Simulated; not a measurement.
**Geometry relaxation, with input and output: B$_{4}$C (part 2 of 2)**

Continued. System: B$_{4}$C (5 atoms in the cell). Method: DFT, PBE, plane waves, PAW, no spin polarisation; cutoff 420 eV, 1×1×1 k-mesh, Gaussian smearing of 0.1 eV. The structure was made by swapping elements on the sites of another compound; it need not be a known phase. Some settings of this run were made unusual or wrong on purpose.

Geometry of the input (Å; fractional positions):
```
-1.9463  1.9463  2.2278
1.9463  -1.9463  2.2278
1.9463  1.9463  -2.2278
B  0.3296  0.3296  0.0000
B  0.6704  0.6704  0.0000
B  0.5000  0.0000  0.5000
B  0.0000  0.5000  0.5000
C  0.0000  0.0000  0.0000
```

The program's output, continued
```
SCF iter   1: F=—  HF=-856.885183 eV  |F-HF|=—  |Δ(HF+E_count)|=         —  Δρ=8.62e-5  dr2=2.57e-6  ethr=1.81e-8  ⟨swp⟩=1.0  Hψ=73  notcnv=0
preconditioner: auto → none  [insulator: Δε(μ)=2.485 eV  Ē_g=8.127 eV  σ=0.100 eV  W_gap=1.00  n_scr=12 (ndim 8)  ℏωp=25.2 eV  f_vac=0.000  D(μ)=0.00/eV (n_scr^D=0)  ε∞_Penn≈10.6]
iter 2 did not close the SCF: its close was put off for the readings that it lacked (scf_convergence_deferred on its scf_iter line)
SCF iter   2: F=-856.885175 eV  HF=-856.885175 eV  |F-HF|=3.48e-8  |Δ(HF+E_count)|=   7.86e-6  Δρ=3.04e-5  dr2=2.20e-7  ethr=1.60e-8  ⟨swp⟩=2.0  Hψ=18  notcnv=0
iter 3 did not close the SCF: its close was put off for the readings that it lacked (scf_convergence_deferred on its scf_iter line)
SCF iter   3: F=-856.885175 eV  HF=-856.885175 eV  |F-HF|=1.95e-9  |Δ(HF+E_count)|=   1.39e-8  Δρ=1.06e-5  dr2=2.71e-8  ethr=1.38e-9  ⟨swp⟩=2.0  Hψ=21  notcnv=0
iter 4 did not close the SCF: its close was put off for the readings that it lacked (scf_convergence_deferred on its scf_iter line)
SCF iter   4: F=-856.885175 eV  HF=-856.885175 eV  |F-HF|=3.14e-10  |Δ(HF+E_count)|=   4.50e-9  Δρ=1.27e-6  dr2=2.77e-10  ethr=1.69e-10  ⟨swp⟩=3.0  Hψ=22  notcnv=0
iter 5 did not close the SCF: its close was put off for the readings that it lacked (scf_convergence_deferred on its scf_iter line)
SCF iter   5: F=-856.885175 eV  HF=-856.885175 eV  |F-HF|=2.15e-11  |Δ(HF+E_count)|=  3.58e-10  Δρ=2.99e-7  dr2=3.50e-11  ethr=1.73e-12  ⟨swp⟩=2.0  Hψ=20  notcnv=0
SCF iter   6: F=-856.885175 eV  HF=-856.885175 eV  |F-HF|=3.41e-13  |Δ(HF+E_count)|=  5.57e-12  Δρ=5.27e-8  dr2=6.34e-13  ethr=1.00e-12  ⟨swp⟩=1.0  Hψ=36  notcnv=0
SCF 7 converged in 6 iterations: F = -856.885175 eV  dr2 = 6.34e-13
relax step   7: F+E_penalty+E_count = -856.88517532 eV  Δ(F+E_penalty+E_count) = +2.189e-5 eV  max|allowed force component| = 2.156e-3 eV/Å  Δτ_max = 0.0000 Å  P = +0.047 GPa  Ω = 34.760 Å³  energy of the carried Pulay correction = -3.146e-5 eV  (6 SCF iters, dr2 threshold 2.77e-7 eV, accepted)
Crystal: 5 atoms, lattice volume = 34.766 Å³
iter 1 solved again at ethr=4.04e-9 eV; its pass at ethr=3.10e-3 eV (dr2=6.46e-7 eV) is discarded
SCF iter   1: F=—  HF=-856.885168 eV  |F-HF|=—  |Δ(HF+E_count)|=         —  Δρ=3.94e-5  dr2=5.95e-7  ethr=4.04e-9  ⟨swp⟩=1.0  Hψ=73  notcnv=0
preconditioner: auto → none  [insulator: Δε(μ)=2.483 eV  Ē_g=8.126 eV  σ=0.100 eV  W_gap=1.00  n_scr=12 (ndim 8)  ℏωp=25.2 eV  f_vac=0.000  D(μ)=0.00/eV (n_scr^D=0)  ε∞_Penn≈10.6]
SCF iter   2: F=—  HF=-856.885160 eV  |F-HF|=—  |Δ(HF+E_count)|=   7.28e-6  Δρ=1.33e-5  dr2=5.14e-8  ethr=3.72e-9  ⟨swp⟩=2.0  Hψ=19  notcnv=0
iter 3 did not close the SCF: its close was put off for the readings that it lacked (scf_convergence_deferred on its scf_iter line)
SCF iter   3: F=-856.885160 eV  HF=-856.885160 eV  |F-HF|=1.40e-9  |Δ(HF+E_count)|=   1.34e-9  Δρ=4.91e-6  dr2=6.72e-9  ethr=3.21e-10  ⟨swp⟩=3.0  Hψ=23  notcnv=0
iter 4 did not close the SCF: its close was put off for the readings that it lacked (scf_convergence_deferred on its scf_iter line)
SCF iter   4: F=-856.885160 eV  HF=-856.885160 eV  |F-HF|=1.07e-10  |Δ(HF+E_count)|=   2.15e-9  Δρ=6.83e-7  dr2=7.82e-11  ethr=4.20e-11  ⟨swp⟩=2.0  Hψ=21  notcnv=0
iter 5 did not close the SCF: its close was put off for the readings that it lacked (scf_convergence_deferred on its scf_iter line)
SCF iter   5: F=-856.885160 eV  HF=-856.885160 eV  |F-HF|=2.27e-13  |Δ(HF+E_count)|=  1.17e-10  Δρ=6.95e-8  dr2=1.22e-12  ethr=1.00e-12  ⟨swp⟩=3.0  Hψ=20  notcnv=0
SCF iter   6: F=-856.885160 eV  HF=-856.885160 eV  |F-HF|=2.27e-13  |Δ(HF+E_count)|=  1.59e-12  Δρ=3.12e-8  dr2=3.79e-13  ethr=1.00e-12  ⟨swp⟩=1.0  Hψ=30  notcnv=0
SCF 8 converged in 6 iterations: F = -856.885160 eV  dr2 = 3.79e-13
relax step   8: F+E_penalty+E_count = -856.88516024 eV  Δ(F+E_penalty+E_count) = +1.508e-5 eV  max|allowed force component| = 1.346e-5 eV/Å  Δτ_max = 0.0000 Å  P = +0.000 GPa  Ω = 34.766 Å³  energy of the carried Pulay correction = -4.748e-5 eV  (6 SCF iters, dr2 threshold 1.46e-8 eV, accepted)
iter 1 solved again at ethr=4.78e-8 eV; its pass at ethr=3.10e-3 eV (dr2=7.65e-6 eV) is discarded
SCF iter   1: F=—  HF=-856.885175 eV  |F-HF|=—  |Δ(HF+E_count)|=         —  Δρ=3.62e-7  dr2=2.15e-11  ethr=4.78e-8  ⟨swp⟩=3.0  Hψ=112  notcnv=0
eigensolver tolerance schedule: the retry pair's looser diagonalisation over-reported the residual by 356101.01 of it (diagonalisation noise at an unbounded share of the residual, at the tolerance the schedule requests for it); recorded, not acted on — ethr = c·dr2/N_el stays at c = 1.0e-1
preconditioner: auto → none  [insulator: Δε(μ)=2.482 eV  Ē_g=8.126 eV  σ=0.100 eV  W_gap=1.00  n_scr=12 (ndim 8)  ℏωp=25.2 eV  f_vac=0.000  D(μ)=0.00/eV (n_scr^D=0)  ε∞_Penn≈10.6]
SCF iter   2: F=—  HF=-856.885160 eV  |F-HF|=—  |Δ(HF+E_count)|=   1.47e-5  Δρ=1.97e-7  dr2=9.05e-12  ethr=1.00e-12  ⟨swp⟩=3.0  Hψ=29  notcnv=0
iter 3 did not close the SCF: its close was put off for the readings that it lacked (scf_convergence_deferred on its scf_iter line)
SCF iter   3: F=-856.885160 eV  HF=-856.885160 eV  |F-HF|=3.64e-12  |Δ(HF+E_count)|=  3.75e-12  Δρ=1.23e-7  dr2=2.72e-12  ethr=1.00e-12  ⟨swp⟩=1.0  Hψ=13  notcnv=0
iter 4 did not close the SCF: its close was put off for the readings that it lacked (scf_convergence_deferred on its scf_iter line)
SCF iter   4: F=-856.885160 eV  HF=-856.885160 eV  |F-HF|=1.71e-12  |Δ(HF+E_count)|=  1.93e-12  Δρ=8.26e-8  dr2=1.12e-12  ethr=1.00e-12  ⟨swp⟩=1.0  Hψ=13  notcnv=0
iter 5 did not close the SCF: its close was put off for the readings that it lacked (scf_convergence_deferred on its scf_iter line)
SCF iter   5: F=-856.885160 eV  HF=-856.885160 eV  |F-HF|=6.82e-13  |Δ(HF+E_count)|=  1.25e-12  Δρ=5.18e-8  dr2=4.32e-13  ethr=1.00e-12  ⟨swp⟩=1.0  Hψ=13  notcnv=0
iter 6 did not close the SCF: its close was put off for the readings that it lacked (scf_convergence_deferred on its scf_iter line)
SCF iter   6: F=-856.885160 eV  HF=-856.885160 eV  |F-HF|=4.55e-13  |Δ(HF+E_count)|=  4.55e-13  Δρ=3.30e-8  dr2=1.77e-13  ethr=1.00e-12  ⟨swp⟩=1.0  Hψ=13  notcnv=0
SCF iter   7: F=-856.885160 eV  HF=-856.885160 eV  |F-HF|=3.41e-13  |Δ(HF+E_count)|=  1.14e-13  Δρ=1.56e-8  dr2=4.02e-14  ethr=1.00e-12  ⟨swp⟩=1.0  Hψ=30  notcnv=0
SCF 9 converged in 7 iterations: F = -856.885160 eV  dr2 = 4.02e-14
relax step   9: F+E_penalty+E_count = -856.88516024 eV  Δ(F+E_penalty+E_count) = +6.821e-13 eV  max|allowed force component| = 1.422e-5 eV/Å  Δτ_max = 0.0000 Å  P = +0.001 GPa  Ω = 34.766 Å³  stress off target by 1.29e-3 GPa  SCF on the basis re-selected at this cell (its energy is not comparable with the rows above)  (7 SCF iters)
```

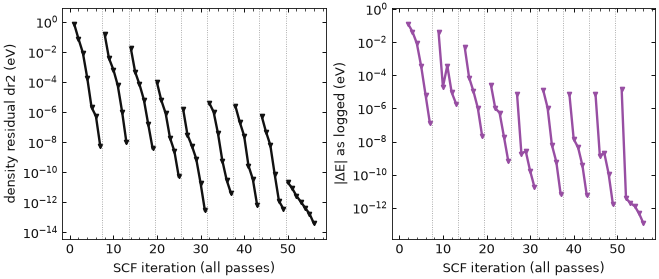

**Figure 1.** Convergence of the self-consistent field: density residual dr2 and size of the energy change against the SCF iteration. The dotted lines part the SCF passes of the relaxation: geometry steps, rejected trials and re-solves on a re-selected basis. The 9 passes take 6 to 7 iterations each, 56 in all.

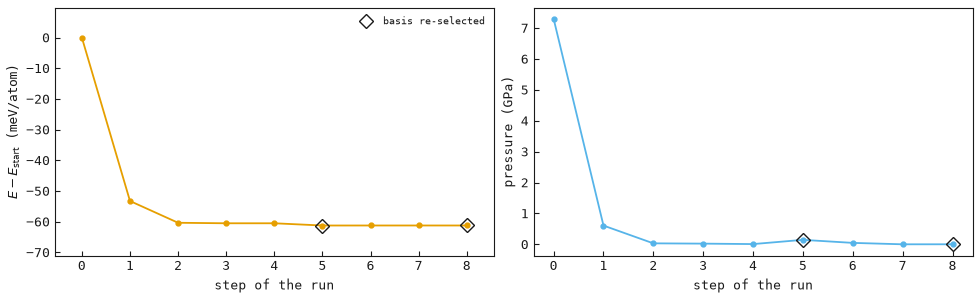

**Figure 2.** Progress of the relaxation, step by step (the first geometry is step 0 here and step 1 in the log).

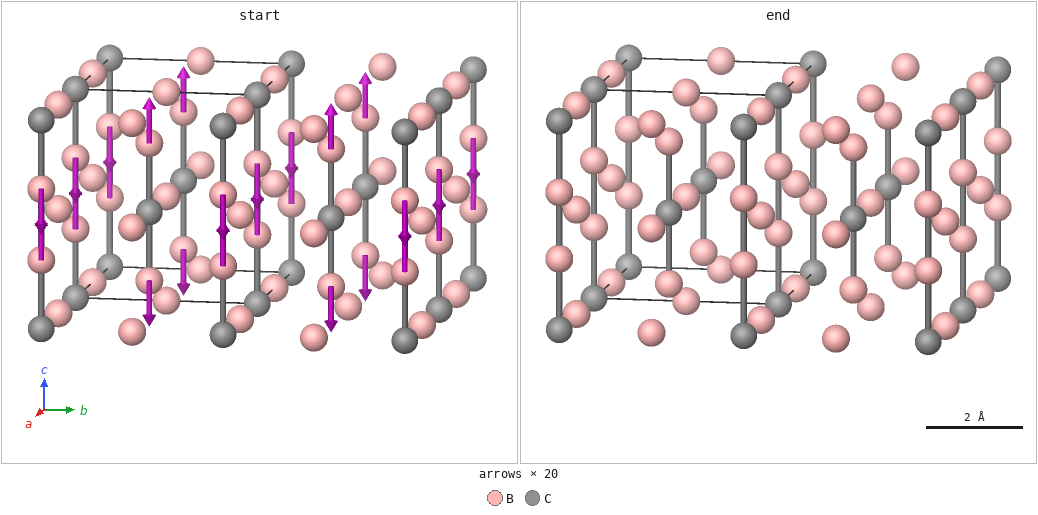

**Figure 3.** Before (left) and after (right) the relaxation, at one scale (ball-and-stick view of the cell 2 times as large as that of the calculation, set on its symmetry axes, repeated 2 × 2 × 1, seen slightly off an axis). The pink arrows give the displacements (without the part carried along by the change of the cell), magnified 20 times. Over 6 geometry steps the energy falls by 61.2 meV per atom. Largest force component: 5 eV/Å at the start, under 0.0001 eV/Å at the end. The pressure goes from 7.30 to 0.00 GPa. 1 further SCF at an unchanged geometry re-selected the plane-wave basis for the new cell. The largest moves relative to the cell, 0.049 Å, are those of B1 and B2. C stays in place. The volume changes by +3.0 %, with a = b 3.893 → 3.950 Å (+1.5 %), c stays at 4.456 Å. Among the contacts that change: B1–B2 1.518 → 1.420 Å, B1–C5 1.469 → 1.518 Å. The space group stays I4/mmm (No. 139). The energy change given includes the shifts at the re-selections in mid-walk, which come without any move. A last SCF at the same geometry on a re-selected plane-wave basis shifts the energy by next to nothing (0.0 meV per atom). (Atoms are counted from 1 in the order of the input.)

```
basis re-selected at this cell: Δ(F+E_penalty+E_count) = +6.821e-13 eV, ΔP = +0.001 GPa vs the last step (what re-selecting the basis moved, of the pressure what is left beyond the Pulay correction that the steps carried, after the strain that the cell walked since its last selection, with what the two solves' SCF thresholds leave and, on support functions, any second-order correction that the steps lacked; it is no measure of the basis error at this ecutwfc). This SCF's stress stands 1.29e-3 GPa from its target on what of the cell is left free (relax.cell.stress_tol is 5.00e-2 GPa) and its largest allowed force component is 1.42e-5 eV/Å (relax.f_tol is 1.00e-2 eV/Å): within both
SCF converged after 7 iterations
Free energy (F): -856.885160 eV
Harris-Foulkes:  -856.885160 eV  (|F-HF|=3.41e-13)
Internal energy: -856.885160 eV  (E = F + TS)
E sigma→0 (E₀):  -856.885160 eV
Fermi energy:    9.778080 eV
--- Per-component energies (eV) ---
  E_band       = 72.836263
  E_kinetic    = 310.419091
  E_local      = -137.242192  (includes V_loc(G=0)·N_el)
  E_nonlocal   = 56.993967
  E_hartree    = 34.166866
  E_xc         = -173.961579
  E_vxc        = -208.852751  (∫ρ·V_xc dr)
  E_paw        = -413.050097  (= ΣΔE_a)
  E_vpaw       = -16.815577  (= ΣTr[D̂ρ^β])
  E_aug_tail   = -0.000008  (compensation charges beyond the density's cutoff)
  E_ewald      = -534.211209
  E_smearing   = -0.000000  (= −TS)
  E_closure    = -0.000000  (closes the sum)
  Σ components = -856.885160   (vs F -856.885160, Δ=0.00e0)
--- Forces (eV/Å), atoms counted from 1 ---
  atom   1  B      0.00000000    -0.00000000    -0.00001422
  atom   2  B      0.00000000    -0.00000000     0.00001422
  atom   3  B     -0.00000000     0.00000000     0.00000000
  atom   4  B     -0.00000000     0.00000000     0.00000000
  atom   5  C     -0.00000000     0.00000000    -0.00000000
  max |Σ_I F_I| component: 7.71e-26 eV/Å
--- Stress (GPa, compression-positive) ---
        0.001294      -0.000000       0.000000
       -0.000000       0.001294       0.000000
        0.000000      -0.000000       0.001103
  P = ⅓ Tr σ = 0.0012 GPa (0.012 kbar)
--- Band table (eV) ---
  k-point 0: bands = ["-6.1966", "2.6235", "4.0874", "6.6302", "6.6302", "7.0533", "7.0533", "8.5369", "11.0193", "11.1262", "11.6972", "11.6972", "17.8527"]
--- Relaxed structure (7 steps of the walk, 7 accepted, 2 SCFs on fresh bases) ---
  F+E_penalty+E_count = -856.88516024 eV   max|allowed force component| = 1.422e-5 eV/Å   (the final SCF, on the basis selected at the relaxed cell)
  cell:  # Å, volume = 34.7657 Å³
    - [-1.975046884303724, 1.975046884303724, 2.228109540371365]
    - [1.975046884303724, -1.975046884303724, 2.228109540371365]
    - [1.975046884303724, 1.975046884303724, -2.228109540371365]
  atoms:
    - { symbol: B, position: [0.34064926131269824, 0.34064926131269824, -5.7104958552013885e-36] }
    - { symbol: B, position: [0.659350738687302, 0.659350738687302, 1.1122990636134458e-35] }
    - { symbol: B, position: [0.5000000000000001, 6.39374268720516e-19, 0.5000000000000001] }
    - { symbol: B, position: [6.39374268720516e-19, 0.5000000000000001, 0.5000000000000001] }
    - { symbol: C, position: [6.393742687205159e-19, 6.393742687205159e-19, -1.6013431766771525e-35] }
```

Trajectory as extended XYZ (Å, eV, eV/Å), 9 frames, from step=1 to step=9
```
5
Lattice="-1.9463 1.9463 2.2278 1.9463 -1.9463 2.2278 1.9463 1.9463 -2.2278" Properties=species:S:1:pos:R:3:forces:R:3 step=1 energy=-856.57898 pressure_GPa=7.30
B     0.0000    0.0000    1.4686    0.0000   0.0000   5.0148
B     0.0000    0.0000    2.9869    0.0000   0.0000  -5.0148
B     0.0000    1.9463    0.0000    0.0000   0.0000   0.0000
B     1.9463    0.0000    0.0000    0.0000   0.0000   0.0000
C     0.0000    0.0000    0.0000    0.0000   0.0000   0.0000
5
Lattice="-1.9869 1.9869 2.2090 1.9869 -1.9869 2.2090 1.9869 1.9869 -2.2090" Properties=species:S:1:pos:R:3:forces:R:3 step=2 energy=-856.84528 pressure_GPa=0.61
B     0.0000    0.0000    1.4917    0.0000   0.0000   1.2551
B     0.0000    0.0000    2.9263    0.0000   0.0000  -1.2551
B     0.0000    1.9869    0.0000    0.0000   0.0000   0.0000
B     1.9869    0.0000    0.0000    0.0000   0.0000   0.0000
C     0.0000    0.0000    0.0000    0.0000   0.0000   0.0000
5
Lattice="-1.9771 1.9771 2.2244 1.9771 -1.9771 2.2244 1.9771 1.9771 -2.2244" Properties=species:S:1:pos:R:3:forces:R:3 step=3 energy=-856.88075 pressure_GPa=0.03
B     0.0000    0.0000    1.5146    0.0000   0.0000   0.0543
B     0.0000    0.0000    2.9343    0.0000   0.0000  -0.0543
B     0.0000    1.9771    0.0000    0.0000   0.0000   0.0000
B     1.9771    0.0000    0.0000    0.0000   0.0000   0.0000
C     0.0000    0.0000    0.0000    0.0000   0.0000   0.0000
5
Lattice="-1.9747 1.9747 2.2276 1.9747 -1.9747 2.2276 1.9747 1.9747 -2.2276" Properties=species:S:1:pos:R:3:forces:R:3 step=4 energy=-856.88156 pressure_GPa=0.02
B     0.0000    0.0000    1.5175    0.0000   0.0000   0.0133
B     0.0000    0.0000    2.9376    0.0000   0.0000  -0.0133
B     0.0000    1.9747    0.0000    0.0000   0.0000   0.0000
B     1.9747    0.0000    0.0000    0.0000   0.0000   0.0000
C     0.0000    0.0000    0.0000    0.0000   0.0000   0.0000
5
Lattice="-1.9748 1.9748 2.2275 1.9748 -1.9748 2.2275 1.9748 1.9748 -2.2275" Properties=species:S:1:pos:R:3:forces:R:3 step=5 energy=-856.88156 pressure_GPa=0.01
B     0.0000    0.0000    1.5176    0.0000   0.0000  -0.0012
B     0.0000    0.0000    2.9375    0.0000   0.0000   0.0012
B     0.0000    1.9748    0.0000    0.0000   0.0000   0.0000
B     1.9748    0.0000    0.0000    0.0000   0.0000   0.0000
C     0.0000    0.0000    0.0000    0.0000   0.0000   0.0000
5
Lattice="-1.9748 1.9748 2.2275 1.9748 -1.9748 2.2275 1.9748 1.9748 -2.2275" Properties=species:S:1:pos:R:3:forces:R:3 step=6 energy=-856.88520 pressure_GPa=0.14
B     0.0000    0.0000    1.5176    0.0000   0.0000  -0.0006
B     0.0000    0.0000    2.9375    0.0000   0.0000   0.0006
B     0.0000    1.9748    0.0000    0.0000   0.0000   0.0000
B     1.9748    0.0000    0.0000    0.0000   0.0000   0.0000
C     0.0000    0.0000    0.0000    0.0000   0.0000   0.0000
5
Lattice="-1.9749 1.9749 2.2280 1.9749 -1.9749 2.2280 1.9749 1.9749 -2.2280" Properties=species:S:1:pos:R:3:forces:R:3 step=7 energy=-856.88518 pressure_GPa=0.05
B     0.0000    0.0000    1.5179    0.0000   0.0000  -0.0022
B     0.0000    0.0000    2.9380    0.0000   0.0000   0.0022
B     0.0000    1.9749    0.0000    0.0000   0.0000   0.0000
B     1.9749    0.0000    0.0000    0.0000   0.0000   0.0000
C     0.0000    0.0000    0.0000    0.0000   0.0000   0.0000
5
Lattice="-1.9750 1.9750 2.2281 1.9750 -1.9750 2.2281 1.9750 1.9750 -2.2281" Properties=species:S:1:pos:R:3:forces:R:3 step=8 energy=-856.88516 pressure_GPa=0.00
B     0.0000    0.0000    1.5180    0.0000   0.0000   0.0000
B     0.0000    0.0000    2.9382    0.0000   0.0000   0.0000
B     0.0000    1.9750    0.0000    0.0000   0.0000   0.0000
B     1.9750    0.0000    0.0000    0.0000   0.0000   0.0000
C     0.0000    0.0000    0.0000    0.0000   0.0000   0.0000
5
Lattice="-1.9750 1.9750 2.2281 1.9750 -1.9750 2.2281 1.9750 1.9750 -2.2281" Properties=species:S:1:pos:R:3:forces:R:3 step=9 energy=-856.88516 pressure_GPa=0.00
B     0.0000    0.0000    1.5180    0.0000   0.0000   0.0000
B     0.0000    0.0000    2.9382    0.0000   0.0000   0.0000
B     0.0000    1.9750    0.0000    0.0000   0.0000   0.0000
B     1.9750    0.0000    0.0000    0.0000   0.0000   0.0000
C     0.0000    0.0000    0.0000    0.0000   0.0000   0.0000
```

Outcome

```csv
quantity,value
outcome,converged
space group (tolerance 0.01 Å),I4/mmm (139)
electrons treated,16
free energy,−856.8852 eV
Fermi energy,9.778 eV
gap on the k-point mesh,2.48 eV
pressure,0.00 GPa
final volume,34.77 Å³
largest force (length of the vector) at the end,under 0.001 eV/Å
final cell,"a = 3.573 Å, b = 3.573 Å, c = 3.573 Å, α = 112.88°, β = 112.88°, γ = 102.84°"
hardware,"1 thread of Arm Neoverse V2, 112 GiB of memory available, shared host"
wall time,2.8 s
peak memory,0.24 GiB
```

This input holds a deliberate fault: one k-point for a small cell (`kpoints.mp_grid.grid`). One point cannot sample the zone of a small cell. The run converged all the same; its numbers are those of the faulty input and shouldn't be used.
